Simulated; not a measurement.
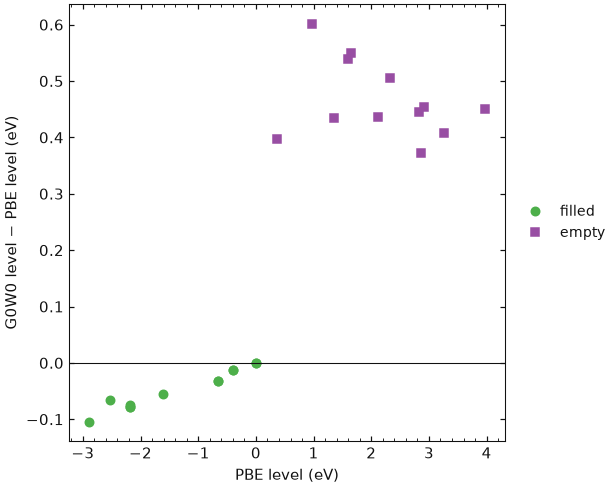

Change of each level from PBE to G0W0 against its PBE energy, both sets counted from their own valence top.

System: Li3Bi, space group Fm-3m (No. 225), 4 atoms in the primitive cell, relaxed with r2SCAN; cubic a = 6.701 Å. Starting point: PBE, built-in PAW set, no spin polarisation, no spin-orbit coupling, 4×4×4 k mesh, 420 eV cutoff, fixed occupations. Many-body step: G0W0 with empty bands 122, screening cutoff 80 eV and frequency treatment contour deformation.

### By how much does the gap open?

Over the k points that were corrected, the smallest gap goes from 0.36 eV in PBE (Γ to X) to 0.76 eV in G0W0 (Γ to X), a change of +0.40 eV.

### Is the valence band stretched or squeezed?

Down to 2.9 eV under the top, the filled levels drop by about 0.03 eV more for each eV of depth, so the valence band is stretched by about 3 %.

### Is the correction a rigid shift of the empty levels?

Counted from the valence top, the lowest empty level moves by +0.60 eV at Γ, +0.54 eV at L and +0.40 eV at X; over the 6 points that were corrected the shifts run from +0.40 to +0.60 eV: a spread of 0.20 eV on a mean of 0.51 eV, so one scissor shift doesn't describe this level. Only two empty levels a point were corrected, so a higher one could drop under them.

| k point | PBE direct gap (eV) | G0W0 direct gap (eV) |
| --- | --- | --- |
| Γ | 0.98 | 1.58 |
| L | 2.25 | 2.82 |
| X | 2.55 | 3.02 |

The GW screening of so narrow a gap isn't settled on this k mesh. Spin-orbit coupling is left out, which matters for Bi. The k mesh is thin for GW. The cell was built by a generator and needn't be a form met in nature. Bands, cutoffs and mesh are finite, so these values aren't at the basis limit.

Timing: the run behind this (4 atoms in its input) needed 50 s of wall time on 2 threads (processor not recorded). The command was `dft run input.yaml --threads 2 --pin off --max-ram 3686MiB --backend cpu --events-out ev --progress --plain --runs-dir out`. The program was a development build.
